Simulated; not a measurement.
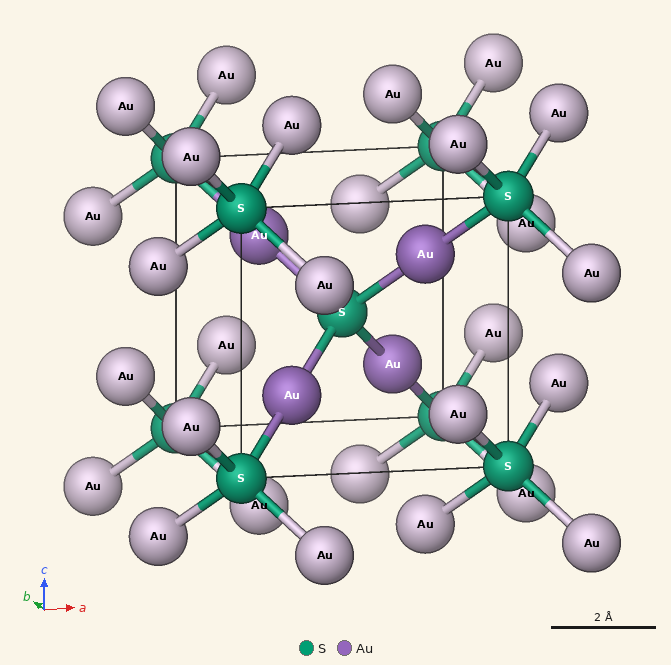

Drawn in the ball-and-stick manner and seen slightly off an axis. One conventional unit cell is outlined, and atoms on its boundary appear in each equivalent place. Atoms outside the box are added where they are bonded to one inside, in fainter colours.

Au2S, cuprite (Cu₂O) type, space group Pn-3m (No. 224), a = 5.329 Å, b = 5.329 Å, c = 5.329 Å, α = 90.00°, β = 90.00°, γ = 90.00°. The initial geometry was a structure based on an entry of the Crystallography Open Database. Earlier steps of the study, as a rule a relaxation of our own, may have changed the cell and positions, so they can lie some per cent off the listed ones. It was the input of a calculation with the program.

This one geometry was computed with an electronic-structure code (DFT, plane waves, PAW) at four levels of theory: r2SCAN, PBE, LDA and HSE06.

Question: Which level gives the highest pressure at this volume, and what does that say about its equilibrium volume?

Answer: Highest: PBE (0.0 GPa), which points to the largest equilibrium volume. Lowest, with the smallest volume: LDA (-6.0 GPa). Levels within 0.5 GPa of each other can't be told apart.

Question: How does the band gap change with the level of theory?

Answer: LDA: a gap of 1.88 eV, direct; PBE: a gap of 1.97 eV, direct; r2SCAN: a gap of 2.35 eV, direct; HSE06: a gap of 3.03 eV, direct.

Question: Collect the results in a table.

Answer:
| level | cutoff (eV) | k-mesh of the run's cell | gap (eV) | pressure (GPa) |
| --- | --- | --- | --- | --- |
| r2SCAN | 500 | 6×6×6 | 2.35 | -2.1 |
| PBE | 420 | 6×6×6 | 1.97 | 0.0 |
| LDA | 420 | 6×6×6 | 1.88 | -6.0 |
| HSE06 | 420 | 4×4×4 | 3.03 | -0.8 |

Gaps are taken on the k-mesh, the band path or extra points of each run.

Wall times with 6 atoms in the input: LDA single point, 91 s; PBE single point, 99 s; r2SCAN single point, 2.1 min; HSE06 single point, 15 min. They ran on one thread of Intel Xeon at 2.7 GHz. Launch command: `dft run input.yaml --threads 1 --pin off --max-ram 2560MiB --backend cpu --events-out ev --progress --plain --runs-dir out`. The times give a sense of scale, and aren't a controlled comparison. The hosts were shared with other jobs. The program was a development build.
